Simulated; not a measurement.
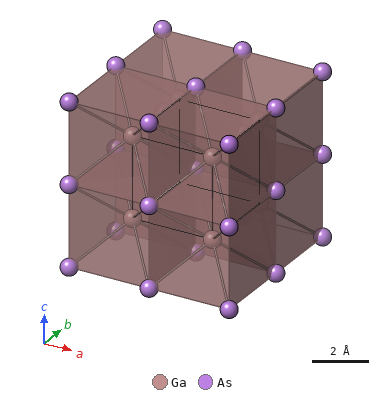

View from a general direction, drawn as a polyhedral model. Atoms at the boundary of the simulation cell (the box) are drawn once for each face, edge or corner they touch. Some neighbours outside the box are added.

Input for the calculation:
```yaml
crystal:
  lattice:
    - [3.3286687154, 0.0, 0.0]
    - [0.0, 3.3286687154, 0.0]
    - [0.0, 0.0, 3.3286687154]
  atoms:
    - { symbol: Ga, position: [0.0, 0.0, 0.0] }
    - { symbol: As, position: [0.5, 0.5, 0.5] }
kpoints:
  mp_grid: { grid: [6, 6, 6] }
hamiltonian:
  xc: r2scan
scf:
  occupations: { method: fermi_dirac, width: 0.02 }
  n_extra_bands: 4
output:
  forces: true
  stress: true
  eigenvalues: true
```
Run as:
```sh
dft run input.yaml --threads 4 --pin off --max-ram 3686MiB --backend cpu --events-out ev --progress --plain --runs-dir out
```

The calculation: DFT, r2SCAN, plane waves, PAW, with plane-wave cutoff 500 eV, a 6×6×6 k-point grid, Fermi-Dirac smearing of 0.02 eV, no spin polarisation.

**What does the calculation say: metal or gapped?**

No gap: in this calculation bands cross the Fermi level.

**State the hydrostatic pressure.**

The computed pressure is 0.4 GPa (compressed: it would expand).

It goes back to a structure type filled with these elements by a generator (whether the compound takes this form wasn't checked). Earlier steps of the study may have refined or changed the cell and positions. It went into a calculation with the program.

The r2SCAN single point behind this (2 atoms in its input) needed 1.9 s on 4 threads of Arm Neoverse N1, with a peak memory of 0.39 GiB. The host was shared with other jobs. The program was a development build.
